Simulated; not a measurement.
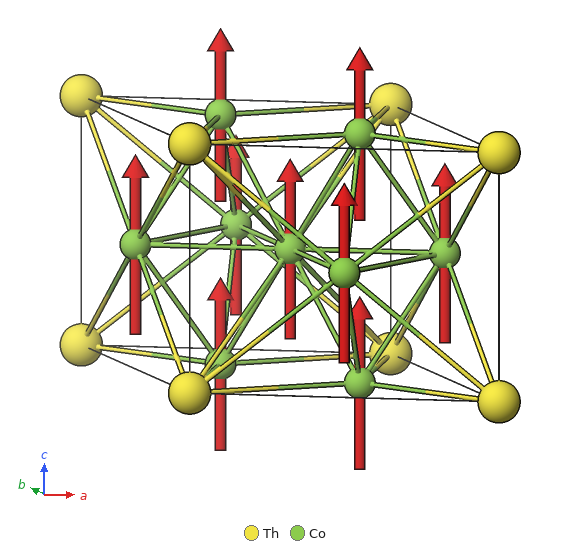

The image is a ball-and-stick drawing of a crystal, viewed slightly off an axis. The frame is the simulation cell; atoms at its boundary are shown with their periodic copies. Arrows are the site magnetic moments above 0.25 μB; longer means larger, and red and blue are up and down (without spin-orbit coupling the axis itself is arbitrary).

This is the state reached for ThCo5. Electronic-structure method: DFT PBE, scalar-relativistic, plane waves, PAW. Parameters: an energy cutoff of 420 eV, the zone sampled with 8×8×8 points, Gaussian smearing of 0.05 eV, collinear spins.

Which kind of magnetic order is this?

Parallel main moments (within this cell). Site moments: 5 Co +1.4 to +1.5 μB. The net spin moment of the whole cell is 6.5 μB, including what lies between the atoms and on sites without an arrow.

The starting point was a structure type known for this compound. It was relaxed at fixed volume with DFT PBE, scalar-relativistic, plane waves, PAW.

At this level of theory the cell isn't at rest (stretched, at -9 GPa), so its distances can differ from those at equilibrium, the more so the softer the solid, and its magnetic state may change on relaxation.

Run time: a run of the PBE fixed-volume relaxation behind this (6 atoms in its input) took 52 s on 4 threads of Arm Neoverse V2. The command was `dft run input.yaml --threads 4 --pin off --max-ram 6144MiB --backend cpu --events-out ev --progress --plain --runs-dir out`. The host was shared, so the time is rough. The program was a development build.
